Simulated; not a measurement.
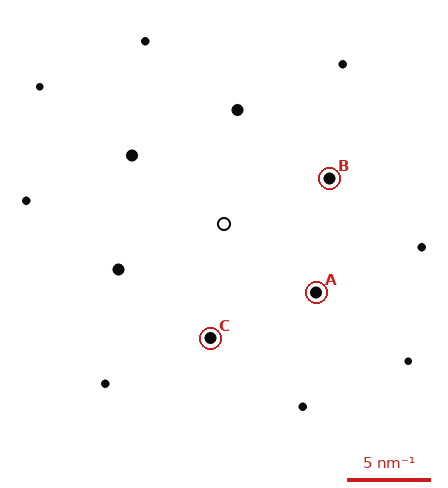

The pattern is a kinematic simulation for 120 kV electrons (no multiple scattering; isotropic B = 0.5 Å²). The zone axis points towards the electron source and the pattern is seen from the source side.

The sample is W, space group Fm-3m (No. 225), a = 4.08 Å. Structure: coordinates from a relaxation with DFT, BLYP, plane waves (420 eV) with PAW, scalar-relativistic; the starting structure was generated, so it need not be a known form of this composition.

Spot A is indexed -2 0 2 and spot B 0 -2 2.

**Index the other marked spot.**

C = A − B = -2 2 0 (d = 1.444 Å).

**Find the zone axis.**

The cross product of A and B is parallel to [111]; every spot obeys hu + kv + lw = 0.

The BLYP relaxation behind this took 3.3 s of wall time on 2 threads of Arm Neoverse V1. The host was shared, so the time is rough. The program was a development build.
